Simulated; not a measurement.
## LaBi: 7 runs along one coordinate

System: LaBi (Fm-3m, 2 atoms in the cell).
Method: DFT r2SCAN, scalar-relativistic, plane waves, PAW, no spin polarisation.

The 7 runs differ only in the geometry, by an even scaling of the cell at fixed fractional positions.

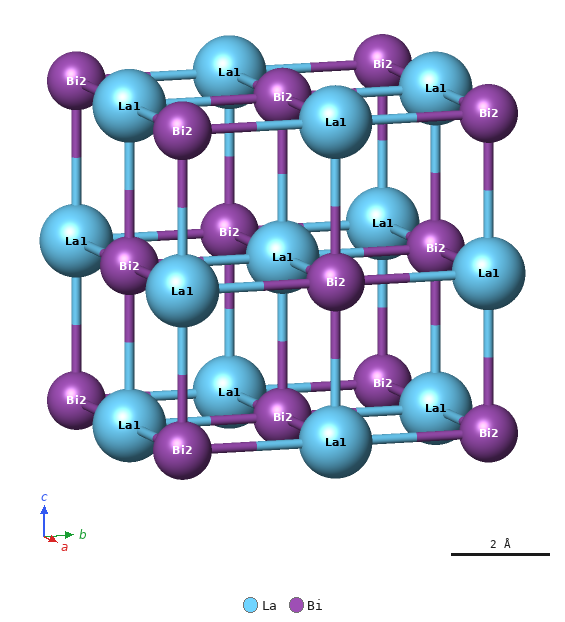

Figure 1. The structure of run 4 (ball-and-stick view of the cell 4 times as large as that of the calculation, set on its symmetry axes, seen slightly off an axis; atoms are numbered from 1 in the order of the input).

### Input of run 4
```yaml
crystal:
  lattice:
    - [0.0, 3.3311292582, 3.3311292582]
    - [3.3311292582, 0.0, 3.3311292582]
    - [3.3311292582, 3.3311292582, 0.0]
  atoms:
    - { symbol: La, position: [0.5, 0.5, 0.5] }
    - { symbol: Bi, position: [0.0, 0.0, 0.0] }
basis:
  ecutwfc: 500
  ecutrho_ratio: 4
kpoints:
  mp_grid: { grid: [10, 10, 10] }
hamiltonian:
  xc: r2scan
scf:
  occupations: { method: gaussian, width: 0.05 }
output:
  forces: true
  stress: true
  eigenvalues: true
```

Command:
```bash
dft run input.yaml --threads 2 --pin off --max-ram 2662MiB --backend cpu --events-out ev --progress --plain --runs-dir out
```

Run 3 differs from it as follows:
```diff
-    - [0.0, 3.3311292582, 3.3311292582]
-    - [3.3311292582, 0.0, 3.3311292582]
-    - [3.3311292582, 3.3311292582, 0.0]
+    - [0.0, 3.3274411926, 3.3274411926]
+    - [3.3274411926, 0.0, 3.3274411926]
+    - [3.3274411926, 3.3274411926, 0.0]
```

### Results, with one run withheld

```csv
run,volume per atom (Å³),"free energy per atom, from the lowest run given (meV)",pressure (GPa)
1,35.485,10.04,2.25
2,36.224,2.43,1.07
3,36.841,?,?
4,36.964,0.00,0.00
5,36.989,0.00,−0.03
6,37.703,2.27,−0.97
7,39.551,25.57,−2.98
```

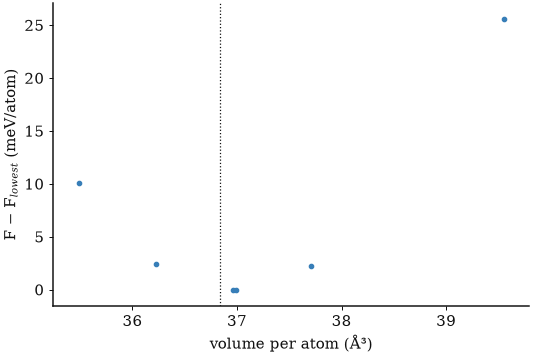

Figure 2. Free energy per atom of the runs given; the dotted line marks run 3.

What should run 3 give?

A cubic polynomial in V^(−2/3) (the Birch–Murnaghan form), fitted to the 6 runs given, misses them by under 0.01 meV per atom. With x = V^(−2/3) − 0.08987 Å⁻², it reads F = 0.1021 − 809 x + 1.6214e+06 x² + 9.2592e+05 x³ (meV per atom). At run 3 it gives 0.07 meV per atom, and the run itself gives 0.07. The slope of the fit gives a pressure −dF/dV of 0.17 GPa there, and the run prints 0.17 GPa. The fit has its minimum at 36.963 Å³ per atom, where V d²F/dV² gives 50.8 GPa: the bulk modulus at this level, since symmetry fixes the shape and the positions.

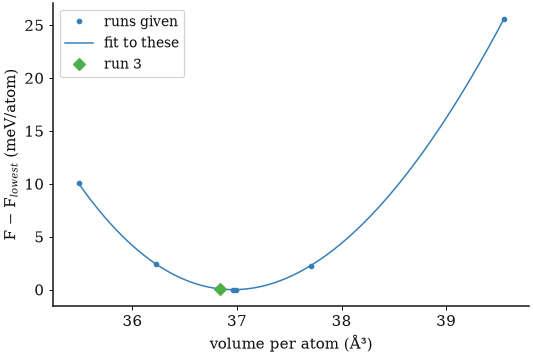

Figure 3. The fit and the withheld run.

### Output, shortened to warnings, some set-up lines, iterations and results (run 3)
```
Basis set: ecut = 500 eV, 1893 PW (Γ), exchange–correlation on 144×144×144 points (64 copies of the dense FFT grid, shifted against one another)
Symmetry: 48 space group operations
k-points: 47 of 1000
Initial density: superposition of atomic densities (neutral atoms: chi_scale 0, normalization atom), corrected by the library's trained network
[...]
SCF iter   1: F=—  HF=-18678.345766 eV  |F-HF|=—  |Δ(HF+E_count)|=         —  Δρ=8.31e-3  dr2=1.15e-1  dr2_τ=5.45e-3  ethr=1.77e-3  ⟨swp⟩=4.3  Hψ=3556  notcnv=0
SCF iter   2: F=—  HF=-18678.359046 eV  |F-HF|=—  |Δ(HF+E_count)|=   1.33e-2  Δρ=2.75e-3  dr2=1.06e-2  dr2_τ=1.74e-3  ethr=4.43e-4  ⟨swp⟩=3.2  Hψ=2172  notcnv=0
SCF iter   3: F=—  HF=-18678.356531 eV  |F-HF|=—  |Δ(HF+E_count)|=   2.51e-3  Δρ=1.27e-3  dr2=7.11e-4  dr2_τ=4.30e-5  ethr=4.07e-5  ⟨swp⟩=2.9  Hψ=1619  notcnv=0
SCF iter   4: F=—  HF=-18678.357251 eV  |F-HF|=—  |Δ(HF+E_count)|=   7.20e-4  Δρ=3.15e-4  dr2=9.86e-5  dr2_τ=2.26e-6  ethr=2.73e-6  ⟨swp⟩=2.0  Hψ=1544  notcnv=0
SCF iter   5: F=—  HF=-18678.357237 eV  |F-HF|=—  |Δ(HF+E_count)|=   1.37e-5  Δρ=8.07e-5  dr2=8.25e-6  dr2_τ=5.98e-8  ethr=3.79e-7  ⟨swp⟩=2.0  Hψ=1371  notcnv=0
SCF iter   6: F=—  HF=-18678.357234 eV  |F-HF|=—  |Δ(HF+E_count)|=   2.84e-6  Δρ=1.71e-5  dr2=4.15e-7  dr2_τ=1.61e-8  ethr=3.17e-8  ⟨swp⟩=2.0  Hψ=1408  notcnv=0
SCF iter   7: F=-18678.357234 eV  HF=-18678.357234 eV  |F-HF|=1.31e-9  |Δ(HF+E_count)|=   2.50e-8  Δρ=2.01e-6  dr2=3.19e-9  dr2_τ=1.44e-10  ethr=3.85e-10  ⟨swp⟩=7.1  Hψ=4397  …
SCF 1 converged in 7 iterations: F = -18678.357234 eV  dr2 = 3.19e-9
SCF converged after 7 iterations
Free energy (F): -18678.357234 eV
Harris-Foulkes:  -18678.357234 eV  (|F-HF|=1.31e-9)
Internal energy: -18678.357103 eV  (E = F + TS)
E sigma→0 (E₀):  -18678.357169 eV
Entropy (-TS):   -0.000132 eV (-0.066 meV/atom)
Fermi energy:    9.800249 eV
--- Per-component energies (eV) ---
  E_band       = -170.456483
  E_kinetic    = 493.685419
  E_local      = -1981.279815  (includes V_loc(G=0)·N_el)
  E_nonlocal   = 652.712683
  E_hartree    = 660.479611
  E_xc         = -271.944481
  E_vxc        = -315.159410  (∫ρ·V_xc dr)
  E_paw        = -16127.632568  (= ΣΔE_a)
  E_vpaw       = -360.136522  (= ΣTr[D̂ρ^β])
  E_aug_tail   = -0.000238  (compensation charges beyond the density's cutoff)
  E_vtau       = 18.763792  (kinetic-family band-sum trace: ∫τ·v_τ [+ j·A + Jᵃ·Aᵃ] dr)
  E_ewald      = -2105.321774
  E_core_change = 0.944060  (= ΣΔE_core)
  E_smearing   = -0.000132  (= −TS)
  E_closure    = -0.000000  (closes the sum)
  Σ components = -18678.357234   (vs F -18678.357234, Δ=0.00e0)
--- Forces (eV/Å), atoms counted from 1 ---
  atom   1  La     0.00000000    -0.00000000     0.00000000
  atom   2  Bi    -0.00000000    -0.00000000     0.00000000
  max |Σ_I F_I| component: 1.58e-29 eV/Å
--- Stress (GPa, compression-positive) ---
        0.170246      -0.000000       0.000000
       -0.000000       0.170246       0.000000
        0.000000      -0.000000       0.170246
  P = ⅓ Tr σ = 0.1702 GPa (1.702 kbar)
```

Notes: Spin–orbit coupling is left out, which matters for Bi.

Timing: 7 timed runs behind this (r2SCAN single point; inputs of 2 atoms) needed 5.2 to 5.5 s of wall time each (median 5.3 s), on 2 threads of Arm Neoverse V1. The hosts were shared, and the program was a development build.
